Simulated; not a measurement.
# MgO (F-43m): settings compared

Aim: see how the results for MgO move with the level of theory and the settings. Levels: BLYP+D3(BJ), r2SCAN+D3(BJ), PBE. Tasks: relaxation of cell and atoms, single point.

Everything below comes from runs of the program. Logs are shortened: lines on timing, memory, paths and dates and some standing lists are left out, and cuts for length are marked.

## (1) The structure

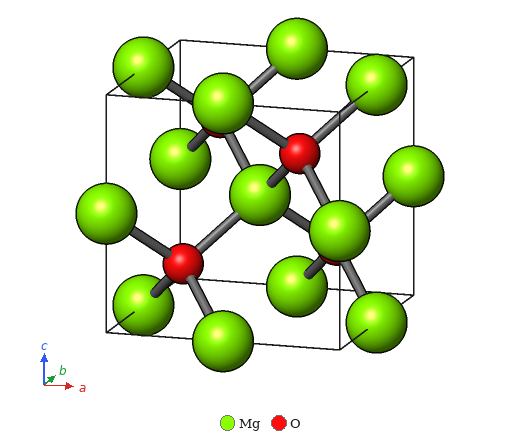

The structure, seen slightly off an axis (magnesium green, oxygen red).

The cell was built by a generator and needn't be a form met in nature.

## (2) Relaxation of cell and atoms, BLYP+D3(BJ)

Input file input.yaml:

```yaml
crystal:
  lattice:
    - [0.0, 2.30616, 2.30616]
    - [2.30616, 0.0, 2.30616]
    - [2.30616, 2.30616, 0.0]
  atoms:
    - { symbol: Mg, position: [0.5, 0.5, 0.5] }
    - { symbol: O, position: [0.75, 0.75, 0.75] }
hamiltonian:
  xc: blyp
  pseudopotentials: { kind: paw }
  dispersion: d3bj
kpoints:
  mp_grid: { grid: [10, 10, 10] }
scf:
  occupations: { method: fermi_dirac, width: 0.05 }
output:
  forces: true
  stress: true
  eigenvalues: true
  write_density: true
  write_potential: true
  elf: true
  volumetric_format: npy
relax:
  f_tol: 0.01
  max_steps: 40
  cell: { stress_tol: 0.05 }
```

Potentials or basis: built-in PAW.

Launch:

```bash
> dft run input.yaml --threads 2 --pin off --max-ram 5632MiB --backend cpu --events-out ev --progress --plain --runs-dir out
```

Standard output:

```text
Warning: RAYON_NUM_THREADS=2 ignored (pool sized by the plan → 2); use --threads N
Engine: dft, x86_64-unknown-linux-gnu
Pseudopotentials: kind: paw
Pseudopotential: Mg, paw, valence charge 10, recommended cutoff 420 eV (normal), Mg.paw
Pseudopotential: O, paw, valence charge 6, recommended cutoff 420 eV (normal), O.paw
Functional definition: BLYP
  parameter beta = 0.0042
  parameter a = 0.04918
  parameter b = 0.132
  parameter c = 0.2533
  parameter d = 0.349
  exchange = b88_x(beta = beta)
  correlation = lyp_c(a = a, b = b, c = c, d = d)
Crystal: 2 atoms, lattice volume = 24.530 Å³
Basis set: ecut = 420 eV, 531 PW (Γ), exchange–correlation on 48×48×48 points (8 copies of the dense FFT grid, shifted against one another)
Bands: 12, of which v1, the nominal top of the filled ones, is band 8 counted from 1 (7 counted from 0)
Symmetry: 24 space group operations
Space group: F-43m (ITA 216), of the structure as read, at distance tolerance 2.9e-5 Å
k-points: 47 of 1000 (time reversal used)
Non-local potential: Mg, projectors of the file, l = 0: 3, l = 1: 2, l = 2: 1
Non-local potential: O, projectors of the file, l = 0: 2, l = 1: 2, l = 2: 1
PAW form: soft (Blöchl's): semilocal exchange-correlation on the pseudo side does not see the compensation charge
PAW frozen core: Mg, regenerated for the run's functional, and the local potential with it (the file was generated under x = pbe(κ = 0.804, μ = 0.2195149727645171), c = pbe(β = 0.06672455060314922))
PAW frozen core: O, regenerated for the run's functional, and the local potential with it (the file was generated under x = pbe(κ = 0.804, μ = 0.2195149727645171), c = pbe(β = 0.06672455060314922))
PAW one-centre angular grid: Mg, 110 points (default); XC on 64 Gauss nodes
PAW one-centre angular grid: O, 110 points (default); XC on 64 Gauss nodes
Initial density: superposition of atomic densities (neutral atoms: chi_scale 0, normalization atom), corrected by the library's trained network
Initial wavefunctions: pseudopotential atomic-orbital guess
Functional: x = b88, c = lyp
SCF iter   1: F=—  HF=-2500.322372 eV  |F-HF|=—  |Δ(HF+E_count)|=         —  Δρ=1.39e-2  dr2=3.26e-2  ethr=1.77e-3  ⟨swp⟩=6.0  Hψ=3477  notcnv=0
preconditioner: auto → none  [insulator: Δε(μ)=3.865 eV  Ē_g=16.713 eV  σ=0.050 eV  W_gap=1.00  n_scr=8 (ndim 8)  ℏωp=21.2 eV  f_vac=0.011  D(μ)=0.00/eV (n_scr^D=0)  ε∞_Penn≈2.6]
SCF iter   2: F=—  HF=-2500.316979 eV  |F-HF|=—  |Δ(HF+E_count)|=   5.39e-3  Δρ=7.81e-3  dr2=1.27e-2  ethr=2.04e-4  ⟨swp⟩=2.0  Hψ=1308  notcnv=0
SCF iter   3: F=—  HF=-2500.313567 eV  |F-HF|=—  |Δ(HF+E_count)|=   3.41e-3  Δρ=1.01e-3  dr2=1.12e-4  ethr=7.96e-5  ⟨swp⟩=2.0  Hψ=864  notcnv=0
SCF iter   4: F=—  HF=-2500.313663 eV  |F-HF|=—  |Δ(HF+E_count)|=   9.53e-5  Δρ=8.20e-5  dr2=1.11e-6  ethr=7.02e-7  ⟨swp⟩=2.0  Hψ=804  notcnv=0
SCF iter   5: F=—  HF=-2500.313584 eV  |F-HF|=—  |Δ(HF+E_count)|=   7.82e-5  Δρ=1.94e-5  dr2=8.01e-8  ethr=6.92e-9  ⟨swp⟩=2.0  Hψ=939  notcnv=0
SCF iter   6: F=-2500.313585 eV  HF=-2500.313585 eV  |F-HF|=2.42e-9  |Δ(HF+E_count)|=   2.27e-7  Δρ=2.81e-6  dr2=1.11e-9  ethr=5.00e-10  ⟨swp⟩=5.5  Hψ=3086  notcnv=0
SCF 1 converged in 6 iterations: F = -2500.313585 eV  dr2 = 1.11e-9
relax step   1: F+E_penalty+E_count = -2500.31358457 eV  Δ(F+E_penalty+E_count) = +0.000e0 eV  max|allowed force component| = 1.850e-16 eV/Å  Δτ_max = 0.0000 Å  P = -5.214 GPa  Ω = 24.530 Å³  (6 SCF iters, dr2 threshold 1.00e-7 eV, accepted)
Crystal: 2 atoms, lattice volume = 24.041 Å³
Basis set: ecut = 420 eV, 459 PW (Γ), exchange–correlation on 48×48×48 points (8 copies of the dense FFT grid, shifted against one another)
Initial density: handed on by an earlier stage of this run
Initial wavefunctions: those handed on with the density
iter 1 solved again at ethr=9.94e-6 eV; its pass at ethr=3.10e-3 eV (dr2=1.59e-3 eV) is discarded
SCF iter   1: F=—  HF=-2500.328493 eV  |F-HF|=—  |Δ(HF+E_count)|=         —  Δρ=2.65e-3  dr2=1.65e-3  ethr=9.94e-6  ⟨swp⟩=1.0  Hψ=4152  notcnv=0
preconditioner: auto → none  [insulator: Δε(μ)=3.883 eV  Ē_g=16.803 eV  σ=0.050 eV  W_gap=1.00  n_scr=8 (ndim 8)  ℏωp=21.4 eV  f_vac=0.022  D(μ)=0.00/eV (n_scr^D=0)  ε∞_Penn≈2.6]
SCF iter   2: F=—  HF=-2500.328154 eV  |F-HF|=—  |Δ(HF+E_count)|=   3.40e-4  Δρ=1.67e-3  dr2=4.66e-4  ethr=9.94e-6  ⟨swp⟩=2.0  Hψ=801  notcnv=0
SCF iter   3: F=—  HF=-2500.328025 eV  |F-HF|=—  |Δ(HF+E_count)|=   1.28e-4  Δρ=3.71e-4  dr2=3.57e-5  ethr=2.91e-6  ⟨swp⟩=2.0  Hψ=723  notcnv=0
SCF iter   4: F=—  HF=-2500.327942 eV  |F-HF|=—  |Δ(HF+E_count)|=   8.32e-5  Δρ=7.29e-5  dr2=9.75e-7  ethr=2.23e-7  ⟨swp⟩=2.7  Hψ=771  notcnv=0
SCF iter   5: F=-2500.327942 eV  HF=-2500.327942 eV  |F-HF|=1.49e-8  |Δ(HF+E_count)|=   2.76e-7  Δρ=9.27e-6  dr2=1.12e-8  ethr=1.25e-9  ⟨swp⟩=9.8  Hψ=4072  notcnv=0
SCF 2 converged in 5 iterations: F = -2500.327942 eV  dr2 = 1.12e-8
relax step   2: F+E_penalty+E_count = -2500.32794234 eV  Δ(F+E_penalty+E_count) = -1.436e-2 eV  max|allowed force component| = 1.122e-16 eV/Å  Δτ_max = 0.0000 Å  P = -2.933 GPa  Ω = 24.041 Å³  energy of the carried Pulay correction = +1.864e-3 eV  (5 SCF iters, dr2 threshold 2.00e-7 eV, accepted)
[... 18 lines left out ...]
SCF iter   4: F=-2500.335445 eV  HF=-2500.335445 eV  |F-HF|=3.52e-10  |Δ(HF+E_count)|=   4.40e-8  Δρ=4.87e-6  dr2=3.88e-9  ethr=5.31e-10  ⟨swp⟩=8.1  Hψ=3356  notcnv=0
SCF 4 converged in 4 iterations: F = -2500.335445 eV  dr2 = 3.88e-9
relax step   4: F+E_penalty+E_count = -2500.33544462 eV  Δ(F+E_penalty+E_count) = +1.120e-4 eV  max|allowed force component| = 1.261e-16 eV/Å  Δτ_max = 0.0000 Å  P = +0.002 GPa  Ω = 23.473 Å³  energy of the carried Pulay correction = +4.076e-3 eV  (4 SCF iters, dr2 threshold 8.50e-8 eV, accepted)
Initial wavefunctions: pseudopotential atomic-orbital guess (no wavefunctions were taken with the density)
iter 1 solved again at ethr=2.87e-8 eV; its pass at ethr=3.10e-3 eV (dr2=4.60e-6 eV) is discarded
SCF iter   1: F=—  HF=-2500.331953 eV  |F-HF|=—  |Δ(HF+E_count)|=         —  Δρ=3.72e-4  dr2=4.62e-6  ethr=2.87e-8  ⟨swp⟩=3.9  Hψ=5063  notcnv=0
preconditioner: auto → none  [insulator: Δε(μ)=3.996 eV  Ē_g=17.002 eV  σ=0.050 eV  W_gap=1.00  n_scr=8 (ndim 8)  ℏωp=21.7 eV  f_vac=0.025  D(μ)=0.00/eV (n_scr^D=0)  ε∞_Penn≈2.6]
SCF iter   2: F=—  HF=-2500.331882 eV  |F-HF|=—  |Δ(HF+E_count)|=   7.06e-5  Δρ=1.75e-4  dr2=1.74e-6  ethr=2.87e-8  ⟨swp⟩=2.0  Hψ=752  notcnv=0
SCF iter   3: F=—  HF=-2500.331885 eV  |F-HF|=—  |Δ(HF+E_count)|=   2.87e-6  Δρ=8.72e-5  dr2=4.22e-7  ethr=1.09e-8  ⟨swp⟩=2.0  Hψ=696  notcnv=0
SCF iter   4: F=—  HF=-2500.331885 eV  |F-HF|=—  |Δ(HF+E_count)|=   2.25e-7  Δρ=6.88e-6  dr2=3.07e-9  ethr=2.64e-9  ⟨swp⟩=2.0  Hψ=752  notcnv=0
SCF iter   5: F=—  HF=-2500.331885 eV  |F-HF|=—  |Δ(HF+E_count)|=   3.34e-9  Δρ=5.52e-7  dr2=4.31e-11  ethr=1.92e-11  ⟨swp⟩=2.0  Hψ=745  notcnv=0
SCF iter   6: F=-2500.331885 eV  HF=-2500.331885 eV  |F-HF|=3.18e-12  |Δ(HF+E_count)|=  3.09e-11  Δρ=1.08e-7  dr2=7.17e-13  ethr=1.00e-12  ⟨swp⟩=5.8  Hψ=2106  notcnv=0
SCF 5 converged in 6 iterations: F = -2500.331885 eV  dr2 = 7.17e-13
relax step   5: F+E_penalty+E_count = -2500.33188541 eV  Δ(F+E_penalty+E_count) = +3.559e-3 eV  max|allowed force component| = 1.237e-16 eV/Å  Δτ_max = 0.0000 Å  P = -0.233 GPa  Ω = 23.473 Å³  stress off target by 2.33e-1 GPa  SCF on the basis re-selected at this cell (its energy is not comparable with the rows above)  (6 SCF iters)
basis re-selected at this cell: Δ(F+E_penalty+E_count) = +3.559e-3 eV, ΔP = -0.234 GPa vs the last step (what re-selecting the basis moved, of the pressure what is left beyond the Pulay correction that the steps carried, after the strain that the cell walked since its last selection, with what the two solves' SCF thresholds leave and, on support functions, any second-order correction that the steps lacked; it is no measure of the basis error at this ecutwfc). This SCF's stress stands 2.33e-1 GPa from its target on what of the cell is left free (relax.cell.stress_tol is 5.00e-2 GPa) and its largest allowed force component is 1.24e-16 eV/Å (relax.f_tol is 1.00e-2 eV/Å): not within both, so this SCF does not close the relaxation
Crystal: 2 atoms, lattice volume = 23.431 Å³
iter 1 solved again at ethr=9.68e-8 eV; its pass at ethr=3.10e-3 eV (dr2=1.55e-5 eV) is discarded
SCF iter   1: F=—  HF=-2500.332168 eV  |F-HF|=—  |Δ(HF+E_count)|=         —  Δρ=2.58e-4  dr2=1.50e-5  ethr=9.68e-8  ⟨swp⟩=2.1  Hψ=3813  notcnv=0
preconditioner: auto → none  [insulator: Δε(μ)=4.009 eV  Ē_g=17.021 eV  σ=0.050 eV  W_gap=1.00  n_scr=8 (ndim 8)  ℏωp=21.7 eV  f_vac=0.025  D(μ)=0.00/eV (n_scr^D=0)  ε∞_Penn≈2.6]
SCF iter   2: F=—  HF=-2500.332092 eV  |F-HF|=—  |Δ(HF+E_count)|=   7.67e-5  Δρ=1.61e-4  dr2=4.12e-6  ethr=9.39e-8  ⟨swp⟩=2.0  Hψ=752  notcnv=0
SCF iter   3: F=—  HF=-2500.332091 eV  |F-HF|=—  |Δ(HF+E_count)|=   1.17e-6  Δρ=3.34e-5  dr2=2.77e-7  ethr=2.57e-8  ⟨swp⟩=2.0  Hψ=725  notcnv=0
SCF iter   4: F=-2500.332090 eV  HF=-2500.332090 eV  |F-HF|=1.61e-9  |Δ(HF+E_count)|=   4.60e-8  Δρ=6.22e-6  dr2=6.14e-9  ethr=8.45e-10  ⟨swp⟩=9.3  Hψ=3908  notcnv=0
SCF 6 converged in 4 iterations: F = -2500.332090 eV  dr2 = 6.14e-9
relax step   6: F+E_penalty+E_count = -2500.33209047 eV  Δ(F+E_penalty+E_count) = -2.051e-4 eV  max|allowed force component| = 1.180e-16 eV/Å  Δτ_max = 0.0000 Å  P = -0.001 GPa  Ω = 23.431 Å³  energy of the carried Pulay correction = +1.740e-4 eV  (4 SCF iters, dr2 threshold 1.35e-7 eV, accepted)
iter 1 solved again at ethr=3.39e-8 eV; its pass at ethr=3.10e-3 eV (dr2=5.42e-6 eV) is discarded
SCF iter   1: F=—  HF=-2500.331969 eV  |F-HF|=—  |Δ(HF+E_count)|=         —  Δρ=1.78e-5  dr2=1.52e-8  ethr=3.39e-8  ⟨swp⟩=3.8  Hψ=5081  notcnv=0
preconditioner: auto → none  [insulator: Δε(μ)=4.006 eV  Ē_g=17.019 eV  σ=0.050 eV  W_gap=1.00  n_scr=8 (ndim 8)  ℏωp=21.7 eV  f_vac=0.025  D(μ)=0.00/eV (n_scr^D=0)  ε∞_Penn≈2.6]
SCF iter   2: F=—  HF=-2500.331898 eV  |F-HF|=—  |Δ(HF+E_count)|=   7.16e-5  Δρ=8.63e-6  dr2=3.64e-9  ethr=9.48e-11  ⟨swp⟩=3.1  Hψ=1059  notcnv=0
SCF iter   3: F=—  HF=-2500.331898 eV  |F-HF|=—  |Δ(HF+E_count)|=   3.78e-9  Δρ=9.98e-7  dr2=8.43e-11  ethr=2.28e-11  ⟨swp⟩=2.0  Hψ=711  notcnv=0
SCF iter   4: F=—  HF=-2500.331898 eV  |F-HF|=—  |Δ(HF+E_count)|=  1.06e-10  Δρ=5.69e-7  dr2=3.98e-11  ethr=1.00e-12  ⟨swp⟩=6.4  Hψ=2556  notcnv=0
SCF iter   5: F=-2500.331898 eV  HF=-2500.331898 eV  |F-HF|=6.37e-12  |Δ(HF+E_count)|=  1.82e-12  Δρ=3.05e-7  dr2=9.02e-12  ethr=1.00e-12  ⟨swp⟩=5.6  Hψ=2061  notcnv=0
SCF 7 converged in 5 iterations: F = -2500.331898 eV  dr2 = 9.02e-12
relax step   7: F+E_penalty+E_count = -2500.33189770 eV  Δ(F+E_penalty+E_count) = +1.928e-4 eV  max|allowed force component| = 1.122e-16 eV/Å  Δτ_max = 0.0000 Å  P = -0.008 GPa  Ω = 23.431 Å³  stress off target by 8.07e-3 GPa  SCF on the basis re-selected at this cell (its energy is not comparable with the rows above)  (5 SCF iters)
basis re-selected at this cell: Δ(F+E_penalty+E_count) = +1.928e-4 eV, ΔP = -0.007 GPa vs the last step (what re-selecting the basis moved, of the pressure what is left beyond the Pulay correction that the steps carried, after the strain that the cell walked since its last selection, with what the two solves' SCF thresholds leave and, on support functions, any second-order correction that the steps lacked; it is no measure of the basis error at this ecutwfc). This SCF's stress stands 8.07e-3 GPa from its target on what of the cell is left free (relax.cell.stress_tol is 5.00e-2 GPa) and its largest allowed force component is 1.12e-16 eV/Å (relax.f_tol is 1.00e-2 eV/Å): within both
SCF converged after 5 iterations
Free energy (F): -2500.331898 eV
Harris-Foulkes:  -2500.331898 eV  (|F-HF|=6.37e-12)
Internal energy: -2500.331898 eV  (E = F + TS)
E sigma→0 (E₀):  -2500.331898 eV
Fermi energy:    7.204172 eV
--- Per-component energies (eV) ---
  E_band       = -330.053603
  E_kinetic    = 255.189138
  E_local      = -1857.083985  (includes V_loc(G=0)·N_el)
  E_nonlocal   = 140.310200
  E_hartree    = 663.545561
  E_xc         = -103.638374
  E_vxc        = -132.402164  (∫ρ·V_xc dr)
  E_paw        = -456.769254  (= ΣΔE_a)
  E_vpaw       = -63.160418  (= ΣTr[D̂ρ^β])
  E_aug_tail   = 0.002533  (compensation charges beyond the density's cutoff)
  E_ewald      = -1140.872420
  E_disp       = -1.020293  (pairwise vdW)
  E_core_change = 0.004995  (= ΣΔE_core)
  E_smearing   = -0.000000  (= −TS)
  E_closure    = 0.000000  (closes the sum)
  Σ components = -2500.331898   (vs F -2500.331898, Δ=0.00e0)
--- Forces (eV/Å), atoms counted from 1 ---
  atom   1  Mg     0.00000000    -0.00000000    -0.00000000
  atom   2  O      0.00000000     0.00000000     0.00000000
  max |Σ_I F_I| component: 1.64e-16 eV/Å
--- Stress (GPa, compression-positive) ---
       -0.008075       0.000000      -0.000000
       -0.000000      -0.008075       0.000000
       -0.000000       0.000000      -0.008075
  P = ⅓ Tr σ = -0.0081 GPa (-0.081 kbar)
--- Band table (eV; the first three rows and the last of 47) ---
  k-point 0: bands = ["-66.5056", "-33.4354", "-33.4354", "-33.4354", "-10.7508", "5.0986", "5.0986", "5.0986", "9.1051", "22.0888", "22.0888", "22.0888"]
  k-point 1: bands = ["-66.5053", "-33.4396", "-33.4360", "-33.4360", "-10.6877", "4.6467", "5.0807", "5.0807", "9.6410", "21.2284", "22.0798", "22.0798"]
  k-point 2: bands = ["-66.5045", "-33.4506", "-33.4375", "-33.4375", "-10.5182", "3.7509", "5.0345", "5.0345", "10.7848", "19.4969", "21.5355", "21.5355"]
  k-point 46: bands = ["-66.5012", "-33.4718", "-33.4580", "-33.4508", "-9.8253", "3.1381", "3.6951", "4.1091", "13.0027", "16.9967", "19.1770", "19.4977"]
--- Relaxed structure (5 steps of the walk, 5 accepted, 2 SCFs on fresh bases) ---
  F+E_penalty+E_count = -2500.33189770 eV   max|allowed force component| = 1.122e-16 eV/Å   (the final SCF, on the basis selected at the relaxed cell)
  cell:  # Å, volume = 23.4305 Å³
    - [4.68163425710134e-33, 2.27117508587342, 2.27117508587342]
    - [2.27117508587342, 5.287922214874906e-34, 2.27117508587342]
    - [2.27117508587342, 2.27117508587342, 2.0128179455143834e-33]
  atoms:
    - { symbol: Mg, position: [0.5, 0.5, 0.5] }
    - { symbol: O, position: [0.7500000000000001, 0.7500000000000001, 0.7500000000000001] }
```

Wall time 6.2 s (2 threads of Intel Xeon at 2.70GHz, shared host); peak memory 0.33 GiB.

What came out:

```yaml
Free_energy: -2500.3319 eV
Relaxed_volume: 11.72 Å³/atom
Relaxed_cell: a = 3.212 Å, b = 3.212 Å, c = 3.212 Å, α = 60.00°, β = 60.00°, γ = 60.00°
Space_group_after_relaxing: F-43m (No. 216)
Energy_gained_by_relaxing: 9.2 meV/atom
Ionic_steps: 7
Pressure_after_relaxing: 0.0 GPa
Band_gap_on_the_k_mesh: 4.01 eV, direct
```

The path:
```
step  energy change (eV)  largest force (eV/Å)  volume (Å³)
   1              0.0000                0.0000        24.53
   2             -0.0144                0.0000        24.04
   3             -0.0220                0.0000        23.44
   4             -0.0219                0.0000        23.47
   5             -0.0183                0.0000        23.47
   6             -0.0185                0.0000        23.43
   7             -0.0183                0.0000        23.43
```

Final structure:
```xyz
2
Lattice="0.0000 2.2712 2.2712 2.2712 0.0000 2.2712 2.2712 2.2712 0.0000" Properties=species:S:1:pos:R:3 pbc="T T T"
Mg    2.2712    2.2712    2.2712
O     3.4068    3.4068    3.4068
```

Levels at points of the mesh, in eV from the valence-band top:
| k point | band 6 | band 7 | band 8 | band 9 | band 10 | band 11 |
| --- | --- | --- | --- | --- | --- | --- |
| (0.00, 0.00, 0.00) | 0.00 | 0.00 | 0.00 | 4.01 | 16.99 | 16.99 |
| (0.00, 0.00, -0.50) | -3.00 | -0.18 | -0.18 | 9.08 | 10.05 | 14.81 |
| (0.00, -0.50, -0.50) | -2.51 | -0.73 | -0.73 | 6.64 | 11.87 | 14.25 |

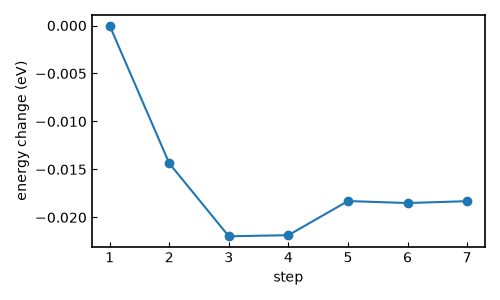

Energy along the run.

The maps below are laid out on the conventional cell.

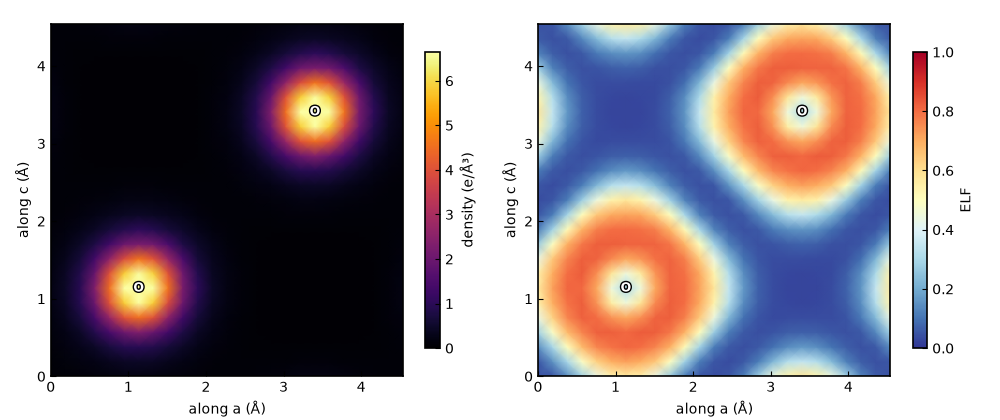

Density (left) and ELF (right) in the ac plane at y = 0.250 (fractional), which holds O. Only atoms in the plane are labelled; the density scale stops at 6.64 e/Å³. Both are smooth PAW fields of the valence electrons: close to the nuclei they are not physical.

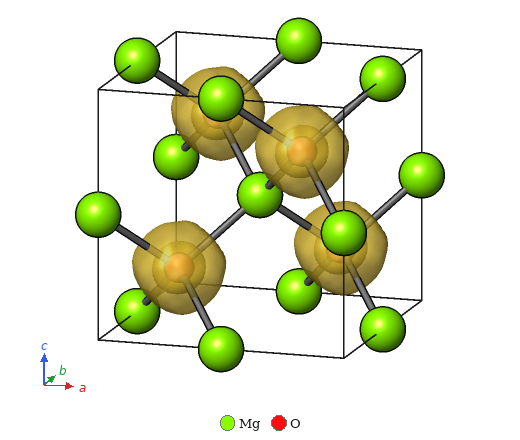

Surface of ELF = 0.78, just under the lower of the main maxima, in one cell; it is cut at the cell's faces.

Maxima of ELF: 0.84 in the shell around O, 0.7 Å from O.

Caveat: the plane-wave basis is chosen anew once the cell has moved, so the energies of steps on either side of that aren't comparable; the pressure holds a Pulay correction of +0.7 GPa for the finite cutoff.

[end of part 1 of 2]
